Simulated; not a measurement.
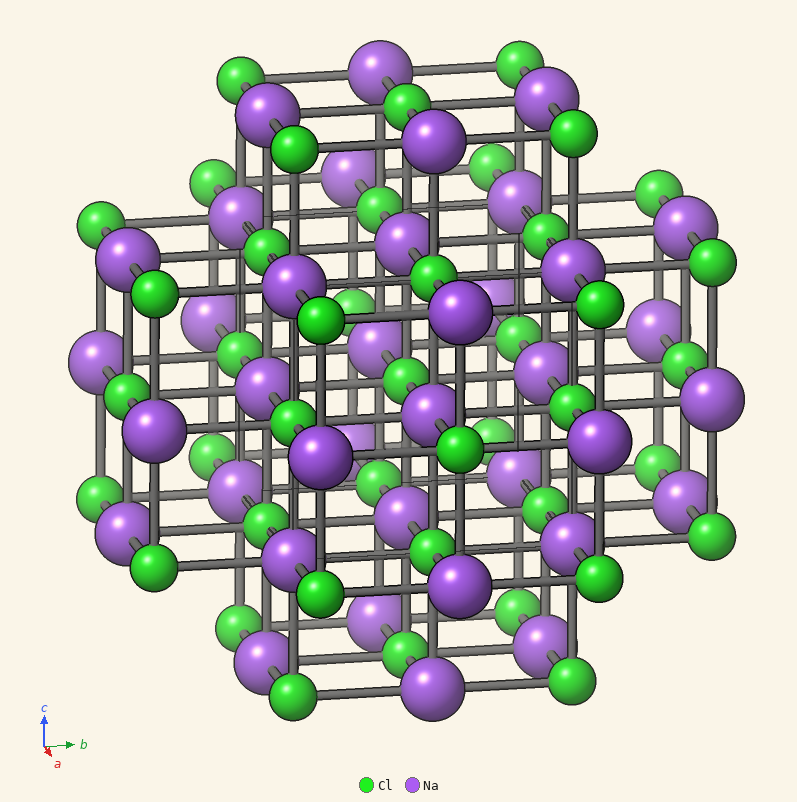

Structure drawing (ball-and-stick), viewed slightly off an axis. The lines enclose the drawn cell (a repeat of the simulation cell); boundary atoms appear with their images. Bonded atoms from the next cells complete the picture.

NaCl, a = 5.585 Å, b = 5.585 Å, c = 5.585 Å, α = 89.28°, β = 89.28°, γ = 89.28°. Strictly the space group is R-3m (No. 166, within 0.01 Å). It is a distorted form of a face-centred cubic structure, space group Fm-3m (No. 225) within 0.25 Å: rock salt (NaCl type). It goes back to a structure type filled with these elements by a generator (whether the compound takes this form wasn't checked). The cell was then strained or its atoms displaced on purpose. It was run through an electronic-structure code as a DFT input.

This one geometry was computed with an electronic-structure code (DFT, plane waves, PAW) at three levels of theory: HSE06, r2SCAN and PBE. It was relaxed with r2SCAN and then strained.

Q: How does the band gap change with the level of theory?

A: PBE: a gap of 5.20 eV, direct; r2SCAN: a gap of 6.00 eV, direct; HSE06: a gap of 6.58 eV, direct.

Q: Collect the results in a table.

A:
| level | cutoff (eV) | k-mesh of the run's cell | gap (eV) | pressure (GPa) |
| --- | --- | --- | --- | --- |
| HSE06 | 420 | 6×6×6 | 6.58 | 1.0 |
| r2SCAN | 500 | 8×8×8 | 6.00 | 0.4 |
| PBE | 420 | 8×8×8 | 5.20 | 1.6 |

Gaps are taken on the k-mesh, the band path or extra points of each run.

Wall times with 2 atoms in the input: PBE single point, 0.93 s on 2 threads; r2SCAN single point, 1.9 s on 2 threads; HSE06 single point, 82 s on one NVIDIA H100 GPU, with 2 threads. They ran on 2 threads of AMD EPYC 7R13 (Zen 3), plus one NVIDIA H100 GPU for one of the runs. This isn't a like-for-like benchmark. The hosts were shared, so the times are rough. The program was a development build.
